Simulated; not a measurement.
**LiCl(001) slab, 2 layers: phonons and vibrational spectra**

Task: relax LiCl(001) slab, 2 layers, then find its harmonic phonons.

Main program and level: unnamed code; DFT LDA, scalar-relativistic, plane waves, PAW; PAW set soft_1.

## (1) The structure

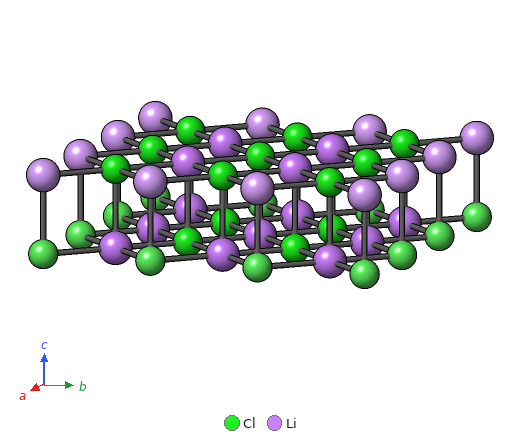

The starting structure, seen slightly off an axis (chlorine green, lithium purple). 2×2×1 cells are drawn. Some periodic images of atoms are drawn too.

The cell holds 4 atoms: 2 Cl and 2 Li. Cell: a = 3.635 Å, b = 3.635 Å, c = 15.570 Å, α = 90.0°, β = 90.0°, γ = 90.0°. Vacuum lies along c.

## (2) Relaxation

The cell and atoms are relaxed, since residual forces and stress would shift the frequencies.

The program solves this slab on a cell height of its own, 28.9 Å, in place of the one typed.

The input, input.yaml:

```yaml
crystal:
  lattice:
    - [2.57, 2.57, 0.0]
    - [-2.57, 2.57, 0.0]
    - [0.0, 0.0, 15.57]
  atoms:
    - { symbol: Cl, position: [0.5, 0.5, 0.417469] }
    - { symbol: Cl, position: [0.0, 0.0, 0.582531] }
    - { symbol: Li, position: [0.0, 0.0, 0.417469] }
    - { symbol: Li, position: [0.5, 0.5, 0.582531] }
  periodic: [true, true, false]
kpoints:
  mp_grid: { grid: [6, 6, 1] }
hamiltonian:
  xc: lda
  pseudopotentials: { kind: paw, paw: { folder: soft_1 }, xc_functional: pbe }
scf:
  occupations: { method: gaussian, width: 0.02 }
output:
  forces: true
  stress: true
  eigenvalues: true
  write_density: true
  write_potential: true
  elf: true
  volumetric_format: npy
relax:
  adjacent_minimum: "off"
  f_tol: 0.005
  max_steps: 80
  cell: { stress_2d_tol: 0.02 }
```

The run is started by

```
> dft run input.yaml --threads 8 --pin off --max-ram 16384MiB --backend cpu --events-out ev --progress --plain --runs-dir out
```

Numbers of over 12 decimals in the logs are rounded to 6 here.

Log:

```text
Warning: crystal.periodic: the lattice vector that does not repeat stood 0.000° off the slab's normal, 15.570 Å along it as the deck builds it. The run solves the slab on a vector along the normal, 28.940 Å long, with every atom where it was (on the deck's vector they left 13.00 Å outside them, and the widest stretch free of ions among them is 2.57 Å). A fractional position that the run reports is one of the run's ce [...]
crystal.periodic: the lattice vector that does not repeat stood 0.000° off the slab's normal, 15.570 Å along it as the deck builds it. The run solves the slab on a vector along the normal, 28.940 Å long, with every atom where it was (on the deck's vector they left 13.00 Å outside them, and the widest stretch free of ions among them is 2.57 Å). A fractional position that the run reports is one of the run's cell, which [...]
Engine: dft, aarch64-unknown-linux-gnu
Pseudopotentials: kind: paw
Pseudopotential: Cl, paw, valence charge 7, recommended cutoff 420 eV (normal), soft_1/Cl.paw
Pseudopotential: Li, paw, valence charge 3, recommended cutoff 420 eV (normal), soft_1/Li.paw
Functional definition: SPW92
  exchange = slater_x
  correlation = pw_c
Crystal: 4 atoms, lattice volume = 382.292 Å³
Basis set: ecut = 420 eV, 7409 PW (Γ)
Bands: 14, of which v1, the nominal top of the filled ones, is band 10 counted from 1 (9 counted from 0)
Symmetry: 16 space group operations
Space group: P4/nmm (ITA 129), of the structure as read, at distance tolerance 7.3e-5 Å
k-points: 10 of 36
Non-local potential: Cl, projectors of the file, l = 0: 2, l = 1: 2, l = 2: 1
Non-local potential: Li, projectors of the file, l = 0: 3, l = 1: 2, l = 2: 1
PAW form: soft (Blöchl's): semilocal exchange-correlation on the pseudo side does not see the compensation charge
PAW frozen core: Cl, regenerated for the run's functional, and the local potential with it (the file was generated under x = pbe(κ = 0.804, μ = 0.219515), c = pbe(β = 0.066725))
PAW one-centre angular grid: Cl, 110 points (default); XC on 64 Gauss nodes
PAW one-centre angular grid: Li, 110 points (default); XC on 64 Gauss nodes
Initial density: superposition of atomic densities (neutral atoms: chi_scale 0, normalization atom)
Initial wavefunctions: pseudopotential atomic-orbital guess
Functional: x = slater, c = lda
SCF iter   1: F=—  HF=-2498.895447 eV  |F-HF|=—  |Δ(HF+E_count)|=         —  Δρ=1.08e-2  dr2=1.43e0  ethr=3.10e-3  ⟨swp⟩=15.3  Hψ=1544  notcnv=0
preconditioner: auto → none  [insulator: Δε(μ)=6.473 eV  Ē_g=12.456 eV  σ=0.020 eV  W_gap=1.00  n_scr=14 (ndim 8)  ℏωp=7.6 eV  f_vac=0.724  D(μ)=0.00/eV (n_scr^D=0)  ε∞_Penn≈1.4]
SCF iter   2: F=—  HF=-2498.385437 eV  |F-HF|=—  |Δ(HF+E_count)|=   5.10e-1  Δρ=5.06e-3  dr2=1.15e-1  ethr=3.10e-3  ⟨swp⟩=4.6  Hψ=420  notcnv=0
SCF iter   3: F=—  HF=-2498.364268 eV  |F-HF|=—  |Δ(HF+E_count)|=   2.12e-2  Δρ=1.82e-3  dr2=1.91e-2  ethr=5.76e-4  ⟨swp⟩=3.6  Hψ=293  notcnv=0
SCF iter   4: F=—  HF=-2498.366240 eV  |F-HF|=—  |Δ(HF+E_count)|=   1.97e-3  Δρ=7.10e-4  dr2=4.31e-3  ethr=9.57e-5  ⟨swp⟩=4.9  Hψ=312  notcnv=0
SCF iter   5: F=—  HF=-2498.366169 eV  |F-HF|=—  |Δ(HF+E_count)|=   7.08e-5  Δρ=1.45e-4  dr2=1.42e-4  ethr=2.15e-5  ⟨swp⟩=3.7  Hψ=307  notcnv=0
SCF iter   6: F=—  HF=-2498.366256 eV  |F-HF|=—  |Δ(HF+E_count)|=   8.68e-5  Δρ=2.91e-5  dr2=8.48e-6  ethr=7.09e-7  ⟨swp⟩=3.5  Hψ=320  notcnv=0
SCF iter   7: F=—  HF=-2498.366133 eV  |F-HF|=—  |Δ(HF+E_count)|=   1.23e-4  Δρ=2.37e-6  dr2=2.36e-8  ethr=5.00e-10  ⟨swp⟩=17.2  Hψ=1728  notcnv=0
SCF iter   8: F=-2498.366133 eV  HF=-2498.366133 eV  |F-HF|=1.21e-10  |Δ(HF+E_count)|=   1.82e-8  Δρ=3.43e-7  dr2=3.39e-10  ethr=1.18e-10  ⟨swp⟩=7.8  Hψ=916  notcnv=0
SCF 1 converged in 8 iterations: F = -2498.366133 eV  dr2 = 3.39e-10
  greatest PAW one-centre occupation: 1.000 electrons in one spin orbital (limit 2), on the Li atom at site 3 (counted from 0), in its partial waves of l = 0
relax step   1: F+E_penalty+E_count = -2498.36613291 eV  Δ(F+E_penalty+E_count) = +0.000e0 eV  max|allowed force component| = 4.030e-1 eV/Å  Δτ_max = 0.0000 Å  P = -3.073 N/m  Ω = 382.292 Å³  fix = [c, alpha, beta]  reactions: c +0.000 N/m  (8 SCF iters, dr2 threshold 1.00e-7 eV, accepted)
Crystal: 4 atoms, lattice volume = 364.555 Å³
Basis set: ecut = 420 eV, 7077 PW (Γ)
Initial density: handed on by an earlier stage of this run
Initial wavefunctions: those handed on with the density
iter 1 solved again at ethr=4.71e-5 eV; its pass at ethr=3.10e-3 eV (dr2=9.43e-3 eV) is discarded
SCF iter   1: F=—  HF=-2498.528889 eV  |F-HF|=—  |Δ(HF+E_count)|=         —  Δρ=1.78e-3  dr2=1.07e-2  ethr=4.71e-5  ⟨swp⟩=3.5  Hψ=1610  notcnv=0
preconditioner: auto → none  [insulator: Δε(μ)=5.873 eV  Ē_g=11.892 eV  σ=0.020 eV  W_gap=1.00  n_scr=14 (ndim 8)  ℏωp=7.8 eV  f_vac=0.776  D(μ)=0.00/eV (n_scr^D=0)  ε∞_Penn≈1.4]
SCF iter   2: F=—  HF=-2498.534795 eV  |F-HF|=—  |Δ(HF+E_count)|=   5.91e-3  Δρ=7.78e-4  dr2=2.06e-3  ethr=4.71e-5  ⟨swp⟩=3.5  Hψ=282  notcnv=0
SCF iter   3: F=—  HF=-2498.538381 eV  |F-HF|=—  |Δ(HF+E_count)|=   3.59e-3  Δρ=2.13e-4  dr2=3.85e-4  ethr=1.03e-5  ⟨swp⟩=4.3  Hψ=320  notcnv=0
SCF iter   4: F=—  HF=-2498.538270 eV  |F-HF|=—  |Δ(HF+E_count)|=   1.11e-4  Δρ=5.97e-5  dr2=1.07e-5  ethr=1.92e-6  ⟨swp⟩=3.1  Hψ=314  notcnv=0
SCF iter   5: F=—  HF=-2498.538281 eV  |F-HF|=—  |Δ(HF+E_count)|=   1.12e-5  Δρ=1.24e-5  dr2=9.77e-7  ethr=5.34e-8  ⟨swp⟩=2.5  Hψ=253  notcnv=0
SCF iter   6: F=-2498.538281 eV  HF=-2498.538281 eV  |F-HF|=2.03e-9  |Δ(HF+E_count)|=   1.02e-7  Δρ=3.29e-6  dr2=3.44e-8  ethr=2.00e-9  ⟨swp⟩=19.0  Hψ=1483  notcnv=0
SCF 2 converged in 6 iterations: F = -2498.538281 eV  dr2 = 3.44e-8
relax step   2: F+E_penalty+E_count = -2498.53828087 eV  Δ(F+E_penalty+E_count) = -1.721e-1 eV  max|allowed force component| = 2.541e-1 eV/Å  Δτ_max = 0.1947 Å  P = -2.216 N/m  Ω = 364.555 Å³  energy of the carried Pulay correction = +1.619e-4 eV  fix = [c, alpha, beta]  reactions: c +0.000 N/m  (6 SCF iters, dr2 threshold 4.00e-7 eV, accepted)
Crystal: 4 atoms, lattice volume = 339.722 Å³
Basis set: ecut = 420 eV, 6637 PW (Γ)
iter 1 solved again at ethr=1.95e-3 eV; its pass at ethr=3.10e-3 eV (dr2=3.91e-1 eV) is discarded
SCF iter   1: F=—  HF=-2498.533561 eV  |F-HF|=—  |Δ(HF+E_count)|=         —  Δρ=5.85e-3  dr2=4.00e-1  ethr=1.95e-3  ⟨swp⟩=1.1  Hψ=1491  notcnv=0
preconditioner: auto → none  [insulator: Δε(μ)=6.543 eV  Ē_g=12.684 eV  σ=0.020 eV  W_gap=1.00  n_scr=14 (ndim 8)  ℏωp=8.1 eV  f_vac=0.783  D(μ)=0.00/eV (n_scr^D=0)  ε∞_Penn≈1.4]
SCF iter   2: F=—  HF=-2498.427175 eV  |F-HF|=—  |Δ(HF+E_count)|=   1.06e-1  Δρ=2.71e-3  dr2=4.93e-2  ethr=1.95e-3  ⟨swp⟩=4.5  Hψ=409  notcnv=0
SCF iter   3: F=—  HF=-2498.410753 eV  |F-HF|=—  |Δ(HF+E_count)|=   1.64e-2  Δρ=9.18e-4  dr2=1.27e-3  ethr=2.47e-4  ⟨swp⟩=3.6  Hψ=311  notcnv=0
SCF iter   4: F=—  HF=-2498.411668 eV  |F-HF|=—  |Δ(HF+E_count)|=   9.15e-4  Δρ=1.88e-4  dr2=2.28e-4  ethr=6.36e-6  ⟨swp⟩=4.8  Hψ=403  notcnv=0
SCF iter   5: F=—  HF=-2498.411476 eV  |F-HF|=—  |Δ(HF+E_count)|=   1.92e-4  Δρ=2.41e-5  dr2=2.21e-6  ethr=1.14e-6  ⟨swp⟩=3.2  Hψ=286  notcnv=0
SCF iter   6: F=—  HF=-2498.411477 eV  |F-HF|=—  |Δ(HF+E_count)|=   9.21e-7  Δρ=1.43e-5  dr2=1.06e-6  ethr=2.00e-9  ⟨swp⟩=21.7  Hψ=1688  notcnv=0
SCF iter   7: F=-2498.411476 eV  HF=-2498.411476 eV  |F-HF|=8.33e-9  |Δ(HF+E_count)|=   3.33e-7  Δρ=2.23e-6  dr2=1.50e-8  ethr=2.00e-9  ⟨swp⟩=10.5  Hψ=1185  notcnv=0
SCF 3 converged in 7 iterations: F = -2498.411476 eV  dr2 = 1.50e-8
relax step   3: F+E_penalty+E_count = -2498.41147632 eV  Δ(F+E_penalty+E_count) = +1.268e-1 eV  max|allowed force component| = 1.095e0 eV/Å  Δτ_max = 0.1943 Å  P = +0.426 N/m  Ω = 339.722 Å³  energy of the carried Pulay correction = +4.074e-4 eV  fix = [c, alpha, beta]  (7 SCF iters, dr2 threshold 4.00e-7 eV, rejected (line search))
[...]
relax step   4: F+E_penalty+E_count = -2498.61121435 eV  Δ(F+E_penalty+E_count) = -7.293e-2 eV  max|allowed force component| = 6.549e-2 eV/Å  Δτ_max = 0.0388 Å  P = -0.997 N/m  Ω = 347.935 Å³  energy of the carried Pulay correction = +3.236e-4 eV  fix = [c, alpha, beta]  reactions: c +0.000 N/m  (10 SCF iters, accepted)
[...]
relax step   5: F+E_penalty+E_count = -2498.62385044 eV  Δ(F+E_penalty+E_count) = -1.264e-2 eV  max|allowed force component| = 2.741e-2 eV/Å  Δτ_max = 0.0076 Å  P = +0.052 N/m  Ω = 335.716 Å³  energy of the carried Pulay correction = +4.492e-4 eV  fix = [c, alpha, beta]  reactions: c +0.000 N/m  (6 SCF iters, dr2 threshold 4.00e-7 eV, accepted)
[...]
relax step   6: F+E_penalty+E_count = -2498.62432896 eV  Δ(F+E_penalty+E_count) = -4.785e-4 eV  max|allowed force component| = 3.719e-3 eV/Å  Δτ_max = 0.0123 Å  P = +0.004 N/m  Ω = 336.548 Å³  energy of the carried Pulay correction = +4.405e-4 eV  fix = [c, alpha, beta]  reactions: c +0.000 N/m  (5 SCF iters, dr2 threshold 4.70e-8 eV, accepted)
Initial wavefunctions: pseudopotential atomic-orbital guess (no wavefunctions were taken with the density)
iter 1 solved again at ethr=2.29e-6 eV; its pass at ethr=3.10e-3 eV (dr2=4.58e-4 eV) is discarded
SCF iter   1: F=—  HF=-2498.623919 eV  |F-HF|=—  |Δ(HF+E_count)|=         —  Δρ=3.44e-5  dr2=4.84e-7  ethr=2.29e-6  ⟨swp⟩=4.7  Hψ=2022  notcnv=0
eigensolver tolerance schedule: the retry pair's looser diagonalisation over-reported the residual by 945.08 of it (diagonalisation noise at 2.31 of the residual, at the tolerance the schedule requests for it); recorded, not acted on — ethr = c·dr2/N_el stays at c = 1.0e-1
preconditioner: auto → none  [insulator: Δε(μ)=5.961 eV  Ē_g=12.210 eV  σ=0.020 eV  W_gap=1.00  n_scr=14 (ndim 8)  ℏωp=8.1 eV  f_vac=0.770  D(μ)=0.00/eV (n_scr^D=0)  ε∞_Penn≈1.4]
SCF iter   2: F=—  HF=-2498.623897 eV  |F-HF|=—  |Δ(HF+E_count)|=   2.14e-5  Δρ=1.75e-5  dr2=2.30e-7  ethr=2.42e-9  ⟨swp⟩=4.2  Hψ=396  notcnv=0
SCF iter   3: F=—  HF=-2498.623897 eV  |F-HF|=—  |Δ(HF+E_count)|=   5.74e-8  Δρ=7.21e-6  dr2=5.97e-8  ethr=1.15e-9  ⟨swp⟩=2.8  Hψ=253  notcnv=0
SCF iter   4: F=—  HF=-2498.623897 eV  |F-HF|=—  |Δ(HF+E_count)|=   8.56e-9  Δρ=1.09e-6  dr2=8.21e-9  ethr=2.99e-10  ⟨swp⟩=2.5  Hψ=209  notcnv=0
SCF iter   5: F=—  HF=-2498.623897 eV  |F-HF|=—  |Δ(HF+E_count)|=   2.44e-9  Δρ=3.48e-7  dr2=9.42e-10  ethr=4.10e-11  ⟨swp⟩=2.5  Hψ=234  notcnv=0
SCF iter   6: F=—  HF=-2498.623897 eV  |F-HF|=—  |Δ(HF+E_count)|=  2.79e-10  Δρ=9.73e-8  dr2=3.64e-11  ethr=4.71e-12  ⟨swp⟩=3.0  Hψ=261  notcnv=0
SCF iter   7: F=-2498.623897 eV  HF=-2498.623897 eV  |F-HF|=1.09e-11  |Δ(HF+E_count)|=  1.64e-11  Δρ=1.62e-8  dr2=1.38e-12  ethr=1.00e-12  ⟨swp⟩=9.4  Hψ=1089  notcnv=0
SCF 7 converged in 7 iterations: F = -2498.623897 eV  dr2 = 1.38e-12
relax step   7: F+E_penalty+E_count = -2498.62389727 eV  Δ(F+E_penalty+E_count) = +4.317e-4 eV  max|allowed force component| = 3.675e-3 eV/Å  Δτ_max = 0.0000 Å  P = +0.004 N/m  Ω = 336.548 Å³  fix = [c, alpha, beta]  reactions: c +0.000 N/m  stress off target by 3.55e-3 N/m on what of the cell is left free  SCF on the basis re-selected at this cell (its energy is not comparable with the rows above)  (7 SCF iters)
basis re-selected at this cell: Δ(F+E_penalty+E_count) = +4.317e-4 eV, ΔP = -0.000 N/m vs the last step (what re-selecting the basis moved, of the pressure what is left beyond the Pulay correction that the steps carried, after the strain that the cell walked since its last selection, with what the two solves' SCF thresholds leave and, on support functions, any second-order correction that the steps lacked; it is no measure of the basis error at this ecutwfc). The dense FFT grid was sized anew with the basis: this SCF ran on 24×24×200 points, the steps before it on 25×25×200, so part of this shift can come from that change (see relax.cell in the input reference). [rest of the remark cut]
WARN: The output density's exchange-correlation potential varies sharply where the density is thin. Do not read a vacuum level from v_tot or v_xc, or from such a field of the output density. On a cell that repeats whose density bears no net charge and no dipole along the vacuum's axis use v_es (v_loc + v_h of the components); under efield.dipole_correction with no amplitude use v_es + v_field, which holds any externa [...]
SCF converged after 7 iterations
Free energy (F): -2498.623897 eV
Harris-Foulkes:  -2498.623897 eV  (|F-HF|=1.09e-11)
Internal energy: -2498.623897 eV  (E = F + TS)
E sigma→0 (E₀):  -2498.623897 eV
Fermi energy:    -4.284729 eV
--- Per-component energies (eV) ---
  E_band       = -382.627693
  E_kinetic    = 340.758432
  E_local      = -18350.160179  (includes V_loc(G=0)·N_el)
  E_nonlocal   = 27.218596
  E_hartree    = 8949.049809
  E_xc         = -231.920335
  E_vxc        = -257.353056  (∫ρ·V_xc dr)
  E_paw        = -1293.573925  (= ΣΔE_a)
  E_vpaw       = -41.191836  (= ΣTr[D̂ρ^β])
  E_aug_tail   = 0.000759  (compensation charges beyond the density's cutoff)
  E_ewald      = 8059.621961
  E_core_change = 0.380984  (= ΣΔE_core)
  E_smearing   = -0.000000  (= −TS)
  E_closure    = 0.000000  (closes the sum)
  Σ components = -2498.623897   (vs F -2498.623897, Δ=0.00e0)
--- Forces (eV/Å), atoms counted from 1 ---
  atom   1  Cl    -0.00000000     0.00000000     0.00087467
  atom   2  Cl    -0.00000000    -0.00000000    -0.00087467
  atom   3  Li     0.00000000    -0.00000000     0.00367519
  atom   4  Li    -0.00000000    -0.00000000    -0.00367519
  max |Σ_I F_I| component: 1.49e-22 eV/Å
--- 2D stress c σ (N/m, compression-positive) ---
        0.003554      -0.000000       0.000000
        0.000000       0.003554       0.000000
        0.000000       0.000000       0.000000
  P = ½ c Tr σ = 0.0036 N/m
--- Band table (eV; the first three rows and the last of 10) ---
  k-point 0: bands = [... 6 lower, -8.0549, -7.9597, -7.4623, -7.4623, -1.3040 (-1.3040°), -0.7697 (-0.7702°), 0.2793, 0.4132]
  k-point 1: bands = [... 6 lower, -8.0968, -7.9193, -7.7651, -7.3892, -0.8289 (-0.8290°), -0.6449 (-0.6450°), 0.6484, 0.6756]
  k-point 2: bands = [... 6 lower, -8.7200, -7.8299, -7.5946, -7.2656, -0.6016, 0.1902 (0.1901°), 0.8056, 1.2695]
  k-point 9: bands = [... 6 lower, -9.3304, -9.3304, -8.0557, -8.0557, 0.6468, 0.6468, 1.2495, 1.2495]
  ° read free of the cell's end (the report's vacuum.weakly_bound_levels)
--- Relaxed structure (6 steps of the walk, 5 accepted, 1 SCFs on fresh bases) ---
  F+E_penalty+E_count = -2498.62389727 eV   max|allowed force component| = 3.675e-3 eV/Å   (the final SCF, on the basis selected at the relaxed cell)
  cell:  # Å, volume = 336.5480 Å³
    - [2.411343, 2.411343, 0.0]
    - [-2.411343, 2.411343, 0.0]
    - [0.0, 0.0, 28.940031]
  atoms:
    - { symbol: Cl, position: [0.5, 0.5, 0.223044] }
    - { symbol: Cl, position: [0, 0, 0.314965] }
    - { symbol: Li, position: [0, 0, 0.231931] }
    - { symbol: Li, position: [0.5, 0.5, 0.306078] }
```

Elapsed: 5.7 s, on 8 threads of Arm Neoverse V1, shared host; peak memory 0.66 GiB; 37 s of CPU time.

The steps of the relaxation:

| step | energy less that of the first step (eV) | largest force component (eV/Å) | volume (Å³) |
| --- | --- | --- | --- |
| 1 | 0.0000 | 0.4030 | 382.29 |
| 2 | -0.1721 | 0.2541 | 364.56 |
| 3 | -0.0453 | 1.0949 | 339.72 |
| 4 | -0.2451 | 0.0655 | 347.93 |
| 5 | -0.2577 | 0.0274 | 335.72 |
| 6 | -0.2582 | 0.0037 | 336.55 |
| 7* | -0.2578 | 0.0037 | 336.55 |

Relaxation steps marked * repeat the geometry before them on a plane-wave basis chosen anew for their cell, so energy and pressure can jump there. Relaxation step 3 was tried and not accepted.

Forces are held to the 16 operations that the run works with; a distortion that breaks them can't arise in this run.

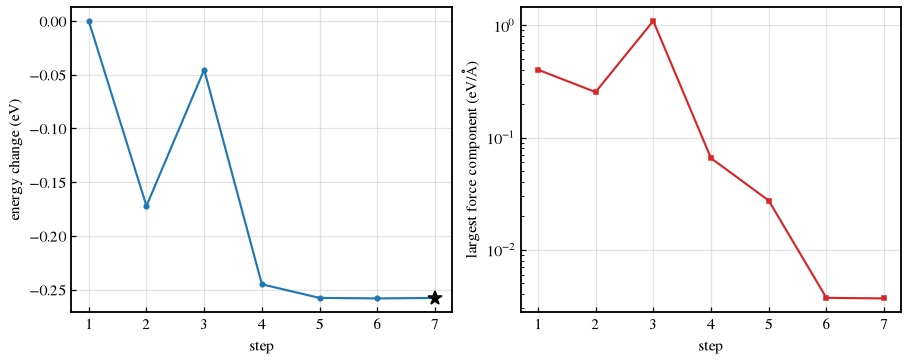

Energy and largest force along the relaxation. Stars mark steps on a basis chosen anew.

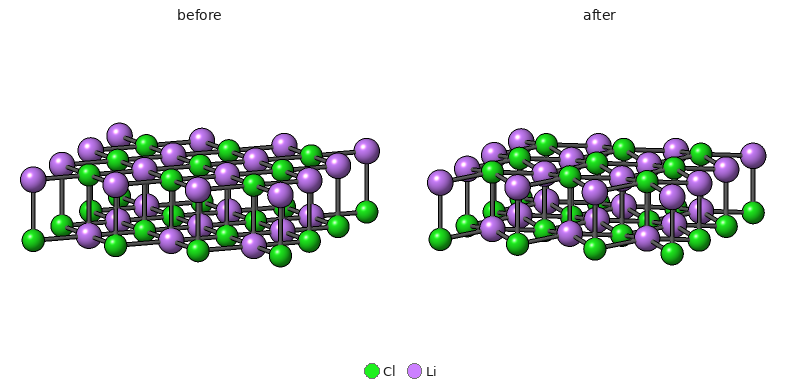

The structure before and after the relaxation, drawn at the same scale.

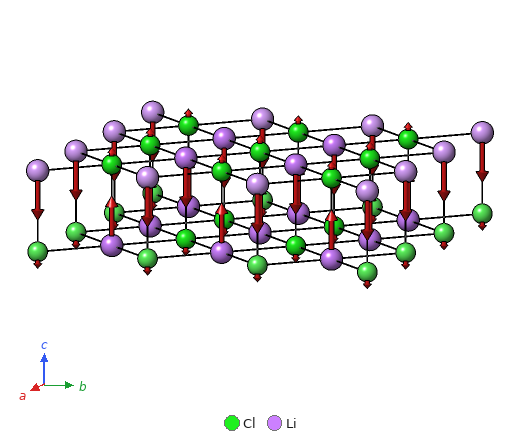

Displacements in the relaxation, exaggerated, measured against the changing cell; the longest in the cell stands for 0.21 Å. 2×2×1 cells are drawn. Some periodic images of atoms are drawn too.

| cell as run | before | after | change |
| --- | --- | --- | --- |
| a (Å) | 3.635 | 3.410 | -6.2 % |
| b (Å) | 3.635 | 3.410 | -6.2 % |

The atoms that moved most (Å, along periodic axes as changes of fractional coordinates times the final cell, across vacuum about the mean position):

| atom | dx | dy | dz | length |
| --- | --- | --- | --- | --- |
| Li4 | 0.000 | 0.000 | -0.212 | 0.212 |
| Li3 | 0.000 | 0.000 | 0.212 | 0.212 |
| Cl2 | 0.000 | 0.000 | 0.045 | 0.045 |
| Cl1 | 0.000 | 0.000 | -0.045 | 0.045 |

Final coordinates:

```cif
data_structure
_symmetry_space_group_name_H-M 'P 1'
_symmetry_Int_Tables_number 1
_cell_length_a 3.4102
_cell_length_b 3.4102
_cell_length_c 28.9400
_cell_angle_alpha 90.000
_cell_angle_beta 90.000
_cell_angle_gamma 90.000
_cell_volume 336.55
loop_
_atom_site_label
_atom_site_type_symbol
_atom_site_fract_x
_atom_site_fract_y
_atom_site_fract_z
_atom_site_occupancy
Cl1 Cl 0.50000 0.50000 0.22304 1
Cl2 Cl 0.00000 0.00000 0.31496 1
Li3 Li 0.00000 0.00000 0.23193 1
Li4 Li 0.50000 0.50000 0.30608 1
```

A gap read on the k-mesh alone can miss the band edges.

Numbers from this step:

| Item | Value |
| --- | --- |
| gap on the k-mesh | 5.962 eV |
| direct gap on mesh | 6.158 eV |
| area per atom | 2.907 Å² |

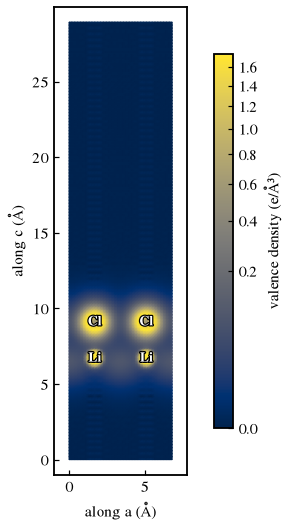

Valence density in the ac plane at fractional y = 0.000, with atoms of Cl and Li within 0.2 Å of it. It is the smooth field of the valence electrons, not physical close to the nuclei. The map starts off the cell's origin, so that atoms lie inside it. The colour scale is stretched toward low values.

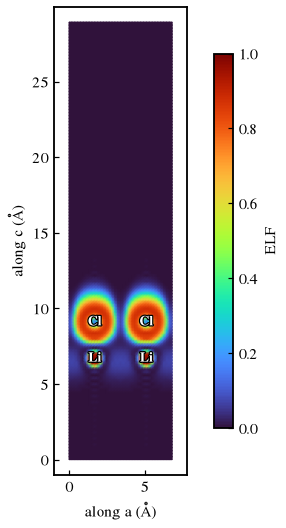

ELF in the ac plane at fractional y = 0.000, with atoms of Cl and Li within 0.2 Å of it. It is the smooth field of the valence electrons, not physical close to the nuclei. The map starts off the cell's origin, so that atoms lie inside it.

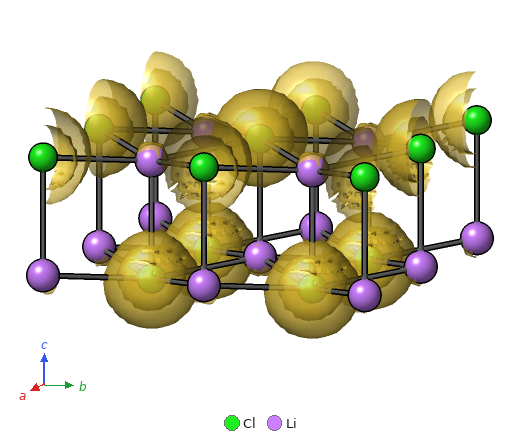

Surface of ELF = 0.85. 2×2×1 cells are drawn.

(Part 1 of 2 ends here.)

[Logs are printed without paths, hosts, clocks, repeated set-up lines and the standing remarks that a program may print on its own settings, such as how far it seeks lower states.]

[Hosts, paths, dates, database ids (printed as entryN), source tags and the programs' standing remarks are cut or masked in the printed files.]
